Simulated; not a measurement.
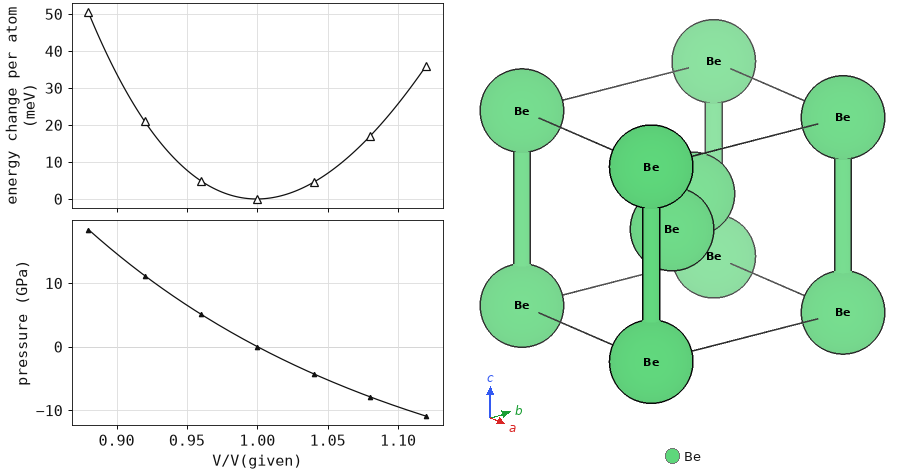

The plot gives the computed energy change per atom and pressure against V/V(given) for Be, space group P6/mmm (No. 191). The conventional cell is drawn beside the plot.

Cell as given: a = 3.571 Å, b = 3.571 Å, c = 2.193 Å, α = 90.00°, β = 90.00°, γ = 120.00°; 3 atoms.

Method: plane-wave DFT, scalar-relativistic PAW made under PBE with cores redone for the functional, no dispersion; the given relaxed cell is scaled uniformly, energy at zero smearing counts from the unscaled cell, pressure at the given Fermi-Dirac smearing is positive in compression. Level: r2SCAN, no spin polarisation.

wave cutoff 500 eV; smearing width 0.1 eV; k mesh 11×11×16.

V(given) is 8.07 Å³/atom.

Question: How stiff is the solid, and where is its volume at rest?

Answer: A third-order Birch–Murnaghan fit gives V0 = 8.07 Å³/atom, B0 = 117 GPa and B′ = 3.4.

Question: Read off the course of the pressure.

Answer: It falls from 18.44 GPa at V/V(given) 0.88 to −10.91 GPa at 1.12, and changes sign near 1.00.

Run times: 7 timed runs behind this (r2SCAN equation of state; inputs of 3 atoms) took 4.9 to 7.2 s of wall time each (median 6.4 s), on one thread of Intel Xeon Platinum 8259CL (Skylake/Cascade Lake). The hosts were shared with other jobs. The program was a development build.
